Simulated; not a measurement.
**Band-structure calculation of Zn**

Zn (P6/mmm, 3 atoms in the cell), computed with DFT, PBE, PAW with the program's default frozen-core files, scalar-relativistic, no spin polarisation.

It belongs to a series of runs on one base structure; here: volume scaled by 0.68, PAW files. Figures and captions count atoms from 1; the log counts them from 0 in places.

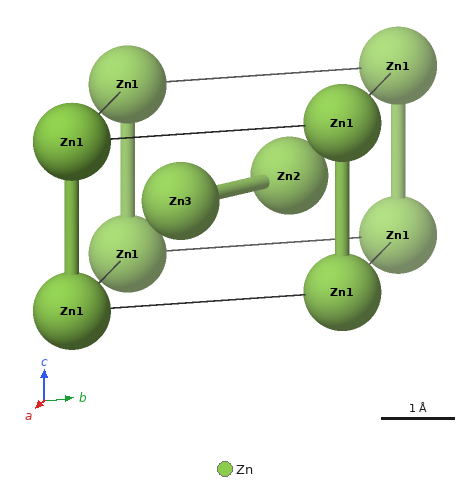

The input geometry (ball-and-stick view of the cell of the calculation, seen slightly off an axis; atoms are numbered from 1 in the order of the input).

The input
```yaml
crystal:
  lattice:
    - [3.9329168096, 0.0, 0.0]
    - [-1.9664584048, 3.4060058681, 0.0]
    - [0.0, 0.0, 2.3796900666]
  atoms:
    - { symbol: Zn, position: [0.0, 0.0, 0.0] }
    - { symbol: Zn, position: [0.3333333333, 0.6666666667, 0.5] }
    - { symbol: Zn, position: [0.6666666667, 0.3333333333, 0.5] }
kpoints:
  mp_grid: { grid: [9, 9, 12] }
  band_path:
    path:
      - [0.0, 0.0, 0.0]
      - [0.5, 0.0, 0.0]
      - [0.3333333333, 0.3333333333, 0.0]
      - [0.0, 0.0, 0.0]
      - [0.0, 0.0, 0.5]
      - [0.5, 0.0, 0.5]
      - [0.3333333333, 0.3333333333, 0.5]
      - [0.0, 0.0, 0.5]
      - [0.5, 0.0, 0.5]
    npoints: 8
scf:
  occupations: { method: fermi_dirac, width: 0.1 }
hamiltonian:
  xc: pbe
  pseudopotentials: { kind: paw }
output:
  forces: true
  stress: true
  eigenvalues: true
  populations: true
  dos: { projected: true, de: 0.2, e_range: [-14, 8] }
```

Run as:
```bash
dft run input.yaml --threads 1 --pin off --max-ram 3072MiB --backend cpu --events-out ev --progress --plain --runs-dir out
```

The program's output
```
Engine: dft, x86_64-unknown-linux-gnu
Pseudopotentials: kind: paw
Pseudopotential: Zn, paw, valence charge 12, recommended cutoff 420 eV (normal), Zn.paw
Functional definition: PBE
  parameter kappa = 0.804
  parameter beta = 0.06672455060314922
  exchange = pbe_x(kappa = kappa, mu = beta*pi^2/3)
  correlation = pbe_c(beta = beta)
Crystal: 3 atoms, lattice volume = 31.877 Å³
Basis set: ecut = 420 eV, 619 PW (Γ), exchange–correlation on 54×54×32 points (8 copies of the dense FFT grid, shifted against one another)
Bands: 22, of which v1, the nominal top of the filled ones, is band 18 counted from 1 (17 counted from 0)
Symmetry: 24 space group operations
Space group: P6/mmm (ITA 191), of the structure as read, at distance tolerance 3.2e-5 Å
k-points: 84 of 972
Non-local potential: Zn, projectors of the file, l = 0: 2, l = 1: 2, l = 2: 3, l = 3: 1
PAW form: soft (Blöchl's): semilocal exchange-correlation on the pseudo side does not see the compensation charge
PAW one-centre angular grid: Zn, 590 points (default); XC on 64 Gauss nodes
Initial density: superposition of atomic densities (neutral atoms: chi_scale 0, normalization atom), corrected by the library's trained network
Initial wavefunctions: pseudopotential atomic-orbital guess
Functional: x = pbe(κ = 0.804, μ = 0.2195149727645171), c = pbe(β = 0.06672455060314922)
SCF iter   1: F=—  HF=-9954.741067 eV  |F-HF|=—  |Δ(HF+E_count)|=         —  Δρ=2.97e-3  dr2=2.01e-3  ethr=1.77e-3  ⟨swp⟩=5.4  Hψ=8322  notcnv=0
preconditioner: auto → none  [metal: Δε(μ)=0.111 eV  Ē_g=13.552 eV  σ=0.100 eV  W_gap=0.27  n_scr=8 (ndim 8)  ℏωp=39.5 eV  f_vac=0.000  D(μ)=0.55/eV (n_scr^D=0)  sad-step TF]
SCF iter   2: F=—  HF=-9954.742123 eV  |F-HF|=—  |Δ(HF+E_count)|=   1.06e-3  Δρ=1.16e-3  dr2=5.65e-4  ethr=5.58e-6  ⟨swp⟩=2.2  Hψ=4075  notcnv=0
SCF iter   3: F=—  HF=-9954.741946 eV  |F-HF|=—  |Δ(HF+E_count)|=   1.77e-4  Δρ=8.38e-4  dr2=9.58e-5  ethr=1.57e-6  ⟨swp⟩=2.0  Hψ=3331  notcnv=0
SCF iter   4: F=—  HF=-9954.741942 eV  |F-HF|=—  |Δ(HF+E_count)|=   3.84e-6  Δρ=3.94e-4  dr2=3.21e-5  ethr=2.66e-7  ⟨swp⟩=2.0  Hψ=3305  notcnv=0
SCF iter   5: F=—  HF=-9954.741931 eV  |F-HF|=—  |Δ(HF+E_count)|=   1.11e-5  Δρ=1.12e-4  dr2=2.08e-6  ethr=8.93e-8  ⟨swp⟩=2.0  Hψ=3279  notcnv=0
SCF iter   6: F=—  HF=-9954.741931 eV  |F-HF|=—  |Δ(HF+E_count)|=   1.49e-7  Δρ=2.43e-5  dr2=8.24e-8  ethr=2.78e-10  ⟨swp⟩=4.6  Hψ=9804  notcnv=0
SCF iter   7: F=-9954.741931 eV  HF=-9954.741931 eV  |F-HF|=1.54e-8  |Δ(HF+E_count)|=   7.36e-8  Δρ=8.05e-6  dr2=9.83e-9  ethr=2.29e-10  ⟨swp⟩=5.4  Hψ=8519  notcnv=0
SCF 1 converged in 7 iterations: F = -9954.741931 eV  dr2 = 9.83e-9
  greatest PAW one-centre occupation: 0.982 electrons in one spin orbital (limit 2), on the Zn atom at site 2 (counted from 0), in its partial waves of l = 2
NSCF: frozen V_eff on 65 k-points
SCF converged after 7 iterations
Free energy (F): -9954.741931 eV
Harris-Foulkes:  -9954.741931 eV  (|F-HF|=1.54e-8)
Internal energy: -9954.722557 eV  (E = F + TS)
E sigma→0 (E₀):  -9954.732244 eV
Entropy (-TS):   -0.019374 eV (-6.458 meV/atom)
Fermi energy:    18.138319 eV
--- Per-component energies (eV) ---
  E_band       = 337.512537
  E_kinetic    = 407.854889
  E_local      = -3874.721397  (includes V_loc(G=0)·N_el)
  E_nonlocal   = 1826.365795
  E_hartree    = 1653.547113
  E_xc         = -422.962985
  E_vxc        = -170.994456  (∫ρ·V_xc dr)
  E_paw        = -5465.030867  (= ΣΔE_a)
  E_vpaw       = -1158.077935  (= ΣTr[D̂ρ^β])
  E_aug_tail   = -0.001095  (compensation charges beyond the density's cutoff)
  E_ewald      = -4079.774010
  E_smearing   = -0.019374  (= −TS)
  E_closure    = 0.000000  (closes the sum)
  Σ components = -9954.741931   (vs F -9954.741931, Δ=0.00e0)
--- Forces (eV/Å), atoms counted from 1 ---
  atom   1  Zn    -0.00000000     0.00000000     0.00000000
  atom   2  Zn     0.00000000    -0.00000000     0.00000000
  atom   3  Zn     0.00000000     0.00000000     0.00000000
  max |Σ_I F_I| component: 1.39e-17 eV/Å
--- Stress (GPa, compression-positive) ---
       66.265542       0.000000       0.000000
        0.000000      66.265542       0.000000
        0.000000       0.000000      66.244663
  P = ⅓ Tr σ = 66.2586 GPa (662.586 kbar)
--- Band table (eV; the first three rows and the last of 84) ---
  k-point 0: bands = ["3.8364", "7.3202", "8.2578", "8.2897", "8.2897", "8.3787", "8.3787", "8.4346", "8.8457", "8.8457", "9.1708", "9.1708", "9.2195", "9.2195", "9.9401", "9.9401", "18.2336", "18.2336", "18.2419", "18.2419", "20.0793", "20.2238"]
  k-point 1: bands = ["4.0280", "7.4062", "8.2374", "8.2374", "8.3193", "8.3193", "8.3784", "8.5169", "8.7789", "8.7789", "9.2188", "9.2188", "9.2539", "9.2539", "9.9128", "9.9128", "18.4308", "18.4308", "18.4636", "18.4636", "20.1794", "20.3116"]
  k-point 2: bands = ["4.5873", "7.6404", "8.0750", "8.0750", "8.1677", "8.1677", "8.7124", "8.7124", "8.7146", "8.7619", "9.1962", "9.1962", "9.3896", "9.3896", "9.8559", "9.8559", "19.0028", "19.0028", "19.1083", "19.1083", "20.4705", "20.5795"]
  k-point 83: bands = ["7.1897", "7.8461", "7.8461", "7.8931", "8.1444", "8.1444", "8.5903", "8.5903", "9.0312", "9.0312", "9.2019", "9.9106", "9.9521", "10.0880", "10.0880", "14.2952", "15.9351", "15.9351", "17.4981", "17.4981", "18.7680", "27.6734"]
--- Löwdin populations: 3 sites ---
  site symbol       q [e]
     0     Zn     11.3707
     1     Zn     11.4326
     2     Zn     11.4326
  spilling = 0.049005 (of n_electrons = 36.000000)
```

File dos.tsv
```
# E-E_F[eV]	g_bin_mean(E)[states/eV]	N(E)
# format = dft-dos/2
# fermi_ev = 18.138319
# fermi_mp_grid = 9 9 12
# fermi_mp_shift = 0 0 0
# tetrahedron_fermi_ev = 18.200671
# g_bin_mean(E): the states in a bin one row spacing wide, centred on E, divided by that spacing. States that the method places at a single energy (under output.dos.method: tetrahedron, those of a tetrahedron whose four corners have one energy) are counted whole in the row whose bin holds that energy (on the edge of two bins, in the lower row). The sum of g_bin_mean over a run of rows, times the row spacing, is the number of states from half a spacing under the first of them to half a spacing over the last (a plain sum, not the trapezoid rule).
-14.000000	9.951545e-2	1.530762e-2
-13.800000	1.364714e-1	3.848917e-2
-13.600000	1.709527e-1	6.965780e-2
-13.400000	1.992307e-1	1.066674e-1
-13.200000	2.290295e-1	1.494351e-1
-13.000000	2.564173e-1	1.980145e-1
-12.800000	2.872842e-1	2.522880e-1
-12.600000	3.201475e-1	3.130393e-1
-12.400000	3.560246e-1	3.803882e-1
-12.200000	4.072950e-1	4.563465e-1
-12.000000	4.687822e-1	5.437516e-1
-11.800000	5.666493e-1	6.459971e-1
-11.600000	7.491880e-1	7.737519e-1
-11.400000	7.376736e-1	9.313337e-1
-11.200000	1.036040e0	1.083819e0
-11.000000	2.467846e0	1.403604e0
-10.800000	5.845785e0	2.343971e0
-10.600000	7.041157e0	3.581478e0
-10.400000	9.226969e0	4.965767e0
-10.200000	1.058295e1	7.229095e0
-10.000000	8.460979e0	9.152950e0
-9.800000	9.859295e0	1.090429e1
-9.600000	7.902033e0	1.240416e1
-9.400000	1.454780e1	1.502409e1
-9.200000	1.126026e1	1.754953e1
-9.000000	1.207424e1	1.999687e1
-8.800000	7.507617e0	2.178898e1
-8.600000	1.435320e1	2.379400e1
-8.400000	1.582001e1	2.713994e1
-8.200000	1.044630e1	3.026803e1
-8.000000	2.207899e0	3.102403e1
-7.800000	7.754127e-1	3.120687e1
-7.600000	7.195008e-1	3.136039e1
-7.400000	6.739690e-1	3.149760e1
-7.200000	6.623500e-1	3.163136e1
-7.000000	6.502408e-1	3.176238e1
-6.800000	6.483140e-1	3.189228e1
-6.600000	6.411990e-1	3.202134e1
-6.400000	6.417708e-1	3.214927e1
-6.200000	6.434504e-1	3.227779e1
-6.000000	6.547909e-1	3.240745e1
-5.800000	6.584083e-1	3.253921e1
-5.600000	6.599848e-1	3.267081e1
-5.400000	6.640943e-1	3.280311e1
-5.200000	6.827356e-1	3.293730e1
-5.000000	7.129265e-1	3.307679e1
-4.800000	7.408731e-1	3.322246e1
-4.600000	7.627601e-1	3.337260e1
-4.400000	8.040632e-1	3.352897e1
-4.200000	8.102579e-1	3.369151e1
-4.000000	8.000146e-1	3.385310e1
-3.800000	7.818934e-1	3.401090e1
-3.600000	7.422247e-1	3.416473e1
-3.400000	6.708799e-1	3.430628e1
-3.200000	6.028487e-1	3.443317e1
-3.000000	5.788954e-1	3.454885e1
-2.800000	5.140561e-1	3.466445e1
-2.600000	4.459177e-1	3.475571e1
-2.400000	4.280811e-1	3.484302e1
-2.200000	4.147173e-1	3.492724e1
-2.000000	4.017436e-1	3.500878e1
-1.800000	3.952949e-1	3.508836e1
-1.600000	3.940822e-1	3.516716e1
-1.400000	3.990589e-1	3.524633e1
-1.200000	4.244594e-1	3.532731e1
-1.000000	5.090843e-1	3.542013e1
-0.800000	5.550371e-1	3.552810e1
-0.600000	5.508574e-1	3.564117e1
-0.400000	4.985657e-1	3.574416e1
-0.200000	5.417675e-1	3.584666e1
0.000000	6.081163e-1	3.596142e1
0.200000	6.914020e-1	3.609085e1
0.400000	7.836663e-1	3.623933e1
0.600000	9.026058e-1	3.640288e1
0.800000	1.034822e0	3.660475e1
1.000000	1.015506e0	3.680781e1
1.200000	9.992794e-1	3.701023e1
1.400000	9.598761e-1	3.720690e1
1.600000	8.955463e-1	3.739230e1
1.800000	8.527593e-1	3.756664e1
2.000000	8.390566e-1	3.773557e1
2.200000	7.974982e-1	3.789945e1
2.400000	7.940339e-1	3.805725e1
2.600000	8.444228e-1	3.821959e1
2.800000	1.004732e0	3.840287e1
3.000000	9.747663e-1	3.860483e1
3.200000	1.009443e0	3.880133e1
3.400000	1.067876e0	3.900921e1
3.600000	1.065342e0	3.922611e1
3.800000	9.768450e-1	3.942926e1
4.000000	9.211748e-1	3.962013e1
4.200000	8.536388e-1	3.979666e1
4.400000	7.803259e-1	3.996057e1
4.600000	7.439371e-1	4.011161e1
4.800000	7.662459e-1	4.026097e1
5.000000	7.989910e-1	4.041921e1
5.200000	7.511852e-1	4.057586e1
5.400000	8.217497e-1	4.072533e1
5.600000	8.647320e-1	4.089895e1
5.800000	1.049824e0	4.108697e1
6.000000	1.007924e0	4.130317e1
6.200000	8.988693e-1	4.148785e1
6.400000	8.469540e-1	4.166399e1
6.600000	8.074277e-1	4.182925e1
6.800000	7.148954e-1	4.198079e1
7.000000	6.793887e-1	4.212013e1
7.200000	6.538639e-1	4.225342e1
7.400000	6.312210e-1	4.238161e1
7.600000	6.061224e-1	4.250649e1
7.800000	5.790003e-1	4.262354e1
8.000000	5.579035e-1	4.273822e1
```

File populations.tsv
```
# site	symbol	l	j	q
# orbitals = lowdin
# n_electrons = 36.000000
# spilling = 0.049005
0	Zn	0_4S	-	1.415303
0	Zn	2_3D	-	9.955372
1	Zn	0_4S	-	1.478972
1	Zn	2_3D	-	9.953597
2	Zn	0_4S	-	1.478972
2	Zn	2_3D	-	9.953597
```

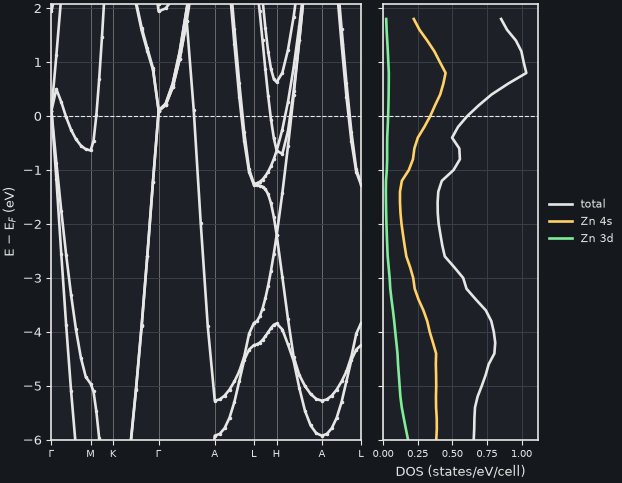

Band structure along Γ–M–K–Γ–A–L–H–A–L and density of states (projected on Löwdin-orthogonalised atomic shells), with energies from the Fermi level. Bands cross the Fermi level: a metal at this level of theory.

Key numbers

```json
{"quantity": "outcome", "value": "converged"}
{"quantity": "space group (tolerance 0.01 Å)", "value": "P6/mmm (191)"}
{"quantity": "electrons treated", "value": "36"}
{"quantity": "free energy", "value": "−9954.7419 eV"}
{"quantity": "Fermi energy", "value": "18.138 eV"}
{"quantity": "pressure", "value": "66.26 GPa"}
{"quantity": "electronic character", "value": "metal"}
{"quantity": "largest force (length of the vector)", "value": "under 0.001 eV/Å"}
{"quantity": "hardware", "value": "1 thread of Intel Xeon (Sapphire Rapids), 16 GiB of memory available, shared host"}
{"quantity": "wall time", "value": "4 s"}
{"quantity": "peak memory", "value": "0.4 GiB"}
```

Notes

The cell is under a pressure of 66 GPa at this level, so it is not at its volume of zero pressure.
